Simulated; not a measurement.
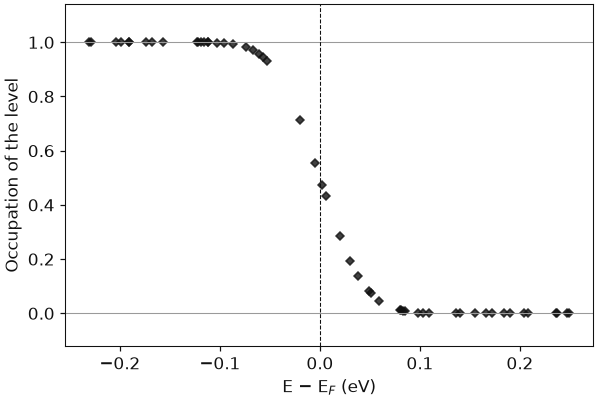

Occupations of the one-electron levels of the k mesh against their energy, from a run on MnAs, space group F-43m, 2 atoms in the cell, with the program.

**Which smearing scheme was used (Fermi-Dirac, Gaussian, Methfessel-Paxton or cold), and about what width?**

Gaussian smearing with a width of 0.05 eV. The occupations stay between 0 and 1 and die off fast, as an error function; the slope at the Fermi level is 1/(√π × width).

Timing: the run behind this (2 atoms in its input) took 12 s of wall time on 2 threads of Arm Neoverse V1, with a peak memory of 0.41 GiB. The host was shared, and the program was a development build.
